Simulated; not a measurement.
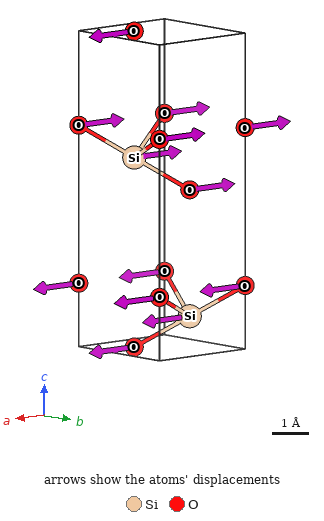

The lowest optical mode of a crystal of SiO2 (a generated structure), space group P6₃mc (No. 186), at the zone centre. The purple arrows are the displacements of the atoms (eigenvector over the root of the mass), of arbitrary overall length and sign. A ball-and-stick model of the cell of the calculation, seen from a free direction.

Method: DFT PBE+D3(BJ), scalar-relativistic, plane waves, PAW.

Input file:
```yaml
crystal:
  lattice:
    - [2.6869679503, 0.0, 0.0]
    - [-1.3434839752, 2.3269825041, 0.0]
    - [0.0, 0.0, 9.171493105]
  atoms:
    - { symbol: Si, position: [0.3333333333, 0.6666666667, 0.101114011] }
    - { symbol: Si, position: [0.6666666667, 0.3333333333, 0.601114011] }
    - { symbol: O, position: [0.0, 0.0, 0.2008763838] }
    - { symbol: O, position: [0.6666666667, 0.3333333333, 0.0012939452] }
    - { symbol: O, position: [0.0, 0.0, 0.7008763838] }
    - { symbol: O, position: [0.3333333333, 0.6666666667, 0.5012939452] }
basis:
  ecutwfc: 420
kpoints:
  mp_grid: { grid: [12, 12, 4] }
hamiltonian:
  xc: pbe
  dispersion: d3bj
scf:
  occupations: { method: fixed }
output:
  eigenvalues: true
phonons:
  method: dfpt
  dielectric: true
  rigid_motions: translations
  eigenvectors: true
  qmesh: [3, 3, 1]
  temperatures: { t_max: 1000, t_step: 100 }
  qpath:
    path:
      - [[0.0, 0.0, 0.0], [0.5, 0.0, 0.0], [0.33333333, 0.33333333, 0.0], [0.0, 0.0, 0.0], [0.0, 0.0, 0.5], [0.5, 0.0, 0.5], [0.33333333, 0.33333333, 0.5], [0.0, 0.0, 0.5]]
      - [[0.5, 0.0, 0.5], [0.5, 0.0, 0.0]]
      - [[0.33333333, 0.33333333, 0.5], [0.33333333, 0.33333333, 0.0]]
    npoints: 8
```

Launched with:
```bash
dft run input.yaml --threads 1 --pin off --max-ram 2560MiB --backend cpu --events-out ev --progress --plain --runs-dir out
```

Frequencies are those without the non-analytic (LO–TO) term.

Is the structure stable against all modes at this point?

Yes: this softest mode has a real frequency, and so have all others here. That speaks for this wave vector alone: the rest of the zone isn't judged here. This is the E₂ mode (doubly degenerate; one member of the set is drawn) at 34 cm⁻¹, the lowest optical level, Raman-active by symmetry. All motion is along a; whole layers move rigidly against one another; the kinetic energy is shared as O 53 %, Si 47 %.

Timing: the PBE+D3(BJ) phonon run behind this took 9.4 min of wall time on one thread of Intel Xeon Platinum 8488C (Sapphire Rapids), with a peak memory of 1.2 GiB. The host was shared, so the time is rough. The program was a development build.
